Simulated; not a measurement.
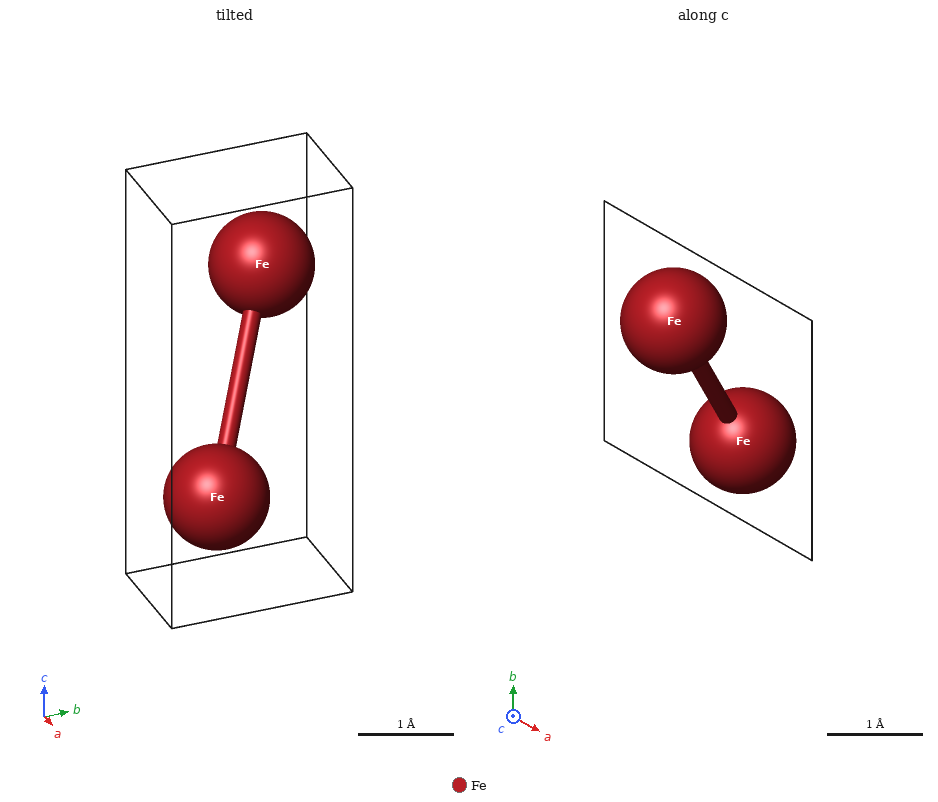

Ball-and-stick representation of a periodic structure, projected slightly off an axis and along the c axis. The lines enclose the conventional unit cell; boundary atoms appear with their images. Cell: a = 2.52 Å, b = 2.52 Å, c = 4.37 Å, α = 90.00°, β = 90.00°, γ = 120.00°.

Its origin is a structure type filled with this element by a generator (whether the element takes this form wasn't checked). Earlier steps of the study may have refined or changed the cell and positions. A calculation with the program used it as input.

What is this?

The element is iron. The structure has P6_3/mmc (No. 194) symmetry and a primitive hexagonal lattice. In terms of structure types, this is hexagonal close-packed (Mg type). The cell holds two atoms. About every Fe there are twelve Fe in an anticuboctahedral arrangement at about 2.5 to 2.6 Å. The bonds build a three-dimensional framework.

Theory: DFT PBE, spin-orbit coupling, plane waves, PAW. Numerical settings: an energy cutoff of 600 eV, k-point mesh 18×18×10, Gaussian smearing of 0.05 eV, spinor wavefunctions.

Which atoms carry magnetic moments in this run, and how do they order?

The state reached is ferromagnetic. Sizes: Fe 2.5 μB; net moment 5.2 μB in the run's cell of 2 atoms.

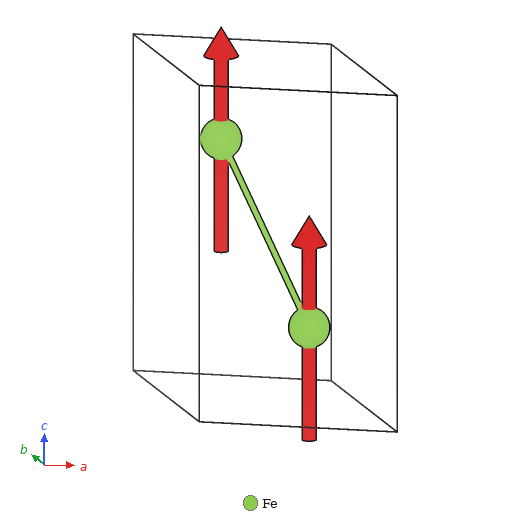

Site moments above 0.25 μB as arrows, small induced ones on non-metal atoms left out (red along the largest or up, blue against, purple across). The run's cell of 2 atoms is drawn.

Classify it as metallic or gapped, with the value.

No gap: in this calculation bands cross the Fermi level.

Is this an equilibrium geometry for the method given?

Yes. All forces vanish to within 0.01 eV/Å. The pressure is 0.0 GPa, close to zero.

Time and hardware: the run behind this (2 atoms in its input, 2 SCF iterations) took 1.8 min on 4 threads (processor not recorded). The program was a development build.
